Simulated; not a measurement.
# ZnGeO3: what the fields show

```
Zn Ge O
1.0
     3.66968    0.00000    0.00000
     0.00000    3.66968    0.00000
     0.00000    0.00000    3.66968
Zn Ge O
1 1 3
Direct
  0.00000 0.00000 0.00000
  0.50000 0.50000 0.50000
  0.50000 0.50000 0.00000
  0.50000 0.00000 0.50000
  0.00000 0.50000 0.50000
```

Space group Pm-3m; started from the cubic perovskite prototype, which need not be the ambient phase.

Computed with DFT, r2SCAN, plane waves, PAW.

Core electrons are frozen (PAW), and the valence fields are smoothed inside the atomic spheres.

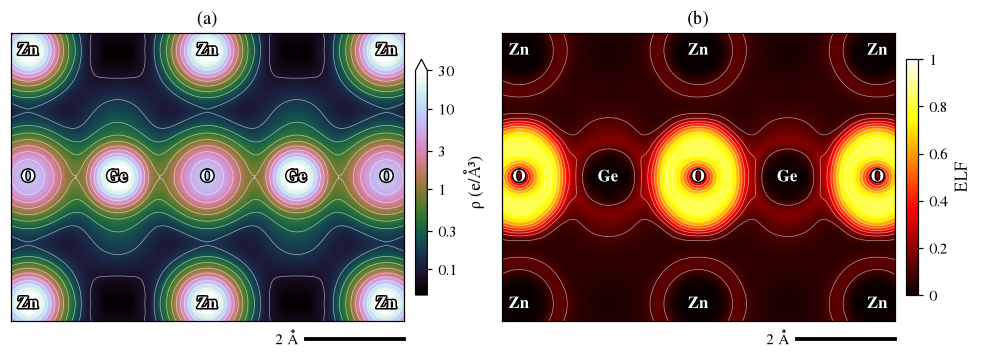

Figure 1. (a) valence pseudo-density; (b) ELF on the (11̄0) plane of the conventional cell.

### Describe what can be read from this map.

The plane passes through Zn, Ge and O nuclei. Ge–O (1.83 Å): ρ at the midpoint is about 0.9 e/Å³; the ELF peaks at about 0.80 in the valence shell of O, 0.6 Å from its nucleus, and is about 0.45 at the midpoint. Zn–O (2.59 Å): the density is about 0.16 e/Å³ at the midpoint; the ELF is about 0.10 at the midpoint: no shared electron pair shows on this line. Between the atoms the lowest density in this plane is 0.05 e/Å³.

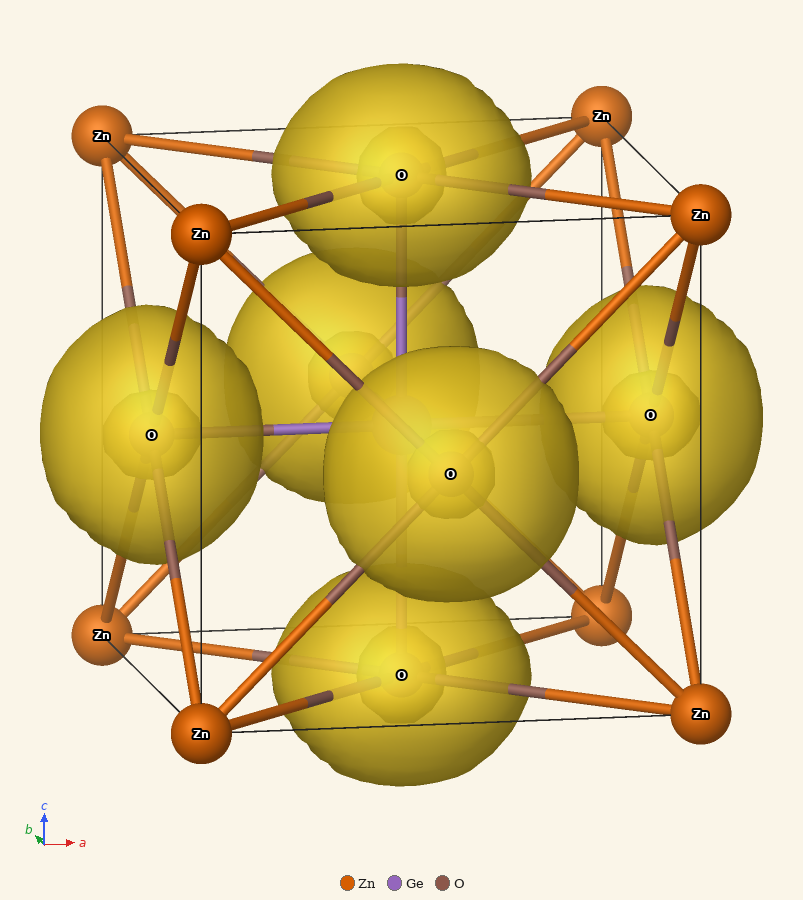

Figure 2. Isosurface of the ELF at 0.65 (yellow), seen slightly off an axis. Core shells and regions of very low density are left out. Sticks mark near contacts.

### What do the ELF domains correspond to?

At this value the surface marks out three regions wrapped around O (the valence shell of each), counted in one cell of 5 atoms. Any copies at cell faces, edges or corners count once.

Run time: the r2SCAN single point behind this (5 atoms in its input) took 3.2 s on 2 threads of AMD EPYC 7R13 (Zen 3), with a peak memory of 0.67 GiB. Command: `dft run input.yaml --threads 2 --pin off --max-ram 20275MiB --backend cpu --events-out ev --progress --plain --runs-dir out`. The host was shared with other jobs. The program was a development build.
